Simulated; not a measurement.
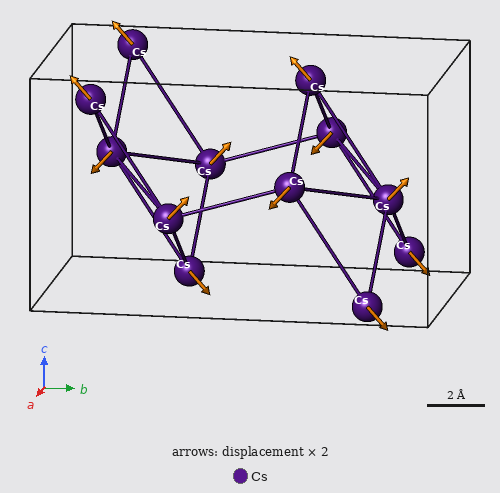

This is a relaxation of solid Cs (built on the alpha-gallium_64 type). The starting structure is drawn; orange arrows show the displacements (the part carried along by the change of the cell is left out), 2 times their true length.

The picture is a ball-and-stick view of the conventional cell (2 times the calculation's cell), seen slightly off an axis. Lengths and directions refer to the drawn axes.

Case: alpha-gallium type (Cmce, No. 64).

These are results of an electronic-structure code, DFT PBEsol, scalar-relativistic, plane waves, PAW, not measurements. Set-up: plane-wave cutoff 420 eV; k-point mesh 6 × 6 × 6; occupations gaussian; smearing width 0.1 eV; no spin polarisation; cell and atoms relaxed; force threshold 0.01 eV/Å; at most 80 steps.

What happened in the run?

Answer. The largest moves relative to the cell, 0.57 Å, are those of Cs atoms. The volume changes by −13.4 %, with a 8.487 → 8.750 Å (+3.1 %), b 14.385 → 18.456 Å (+28.3 %), c 8.499 → 5.563 Å (−34.5 %). Near-neighbour distances that change, for instance: Cs–Cs 7.013 → 5.195 Å, Cs–Cs 5.259 → 6.177 Å, Cs–Cs 4.586 → 4.868 Å, Cs–Cs 5.092 → 5.172 Å. New near contacts form: Cs–Cs (7.01 → 5.19 Å). Among the angles between lasting bonds that change: Cs–Cs–Cs 113.1° → 65.1°, Cs–Cs–Cs 106.5° → 147.2°, Cs–Cs–Cs 118.2° → 106.7°. The space group, which depends on the tolerance, stays Cmce (No. 64). Over 19 accepted moves (21 points after the start) the energy falls by 102 meV per atom. The largest force component goes from 0.014 to 0.0015 eV/Å. Pressure: 0.01 GPa at the start and −0.01 GPa at the end. At 2 points the geometry stayed and the basis and grid were re-selected for the new cell (energy shift of 2.8 meV per atom at most each time). The run took of the order of 19 core-minutes on a shared host.
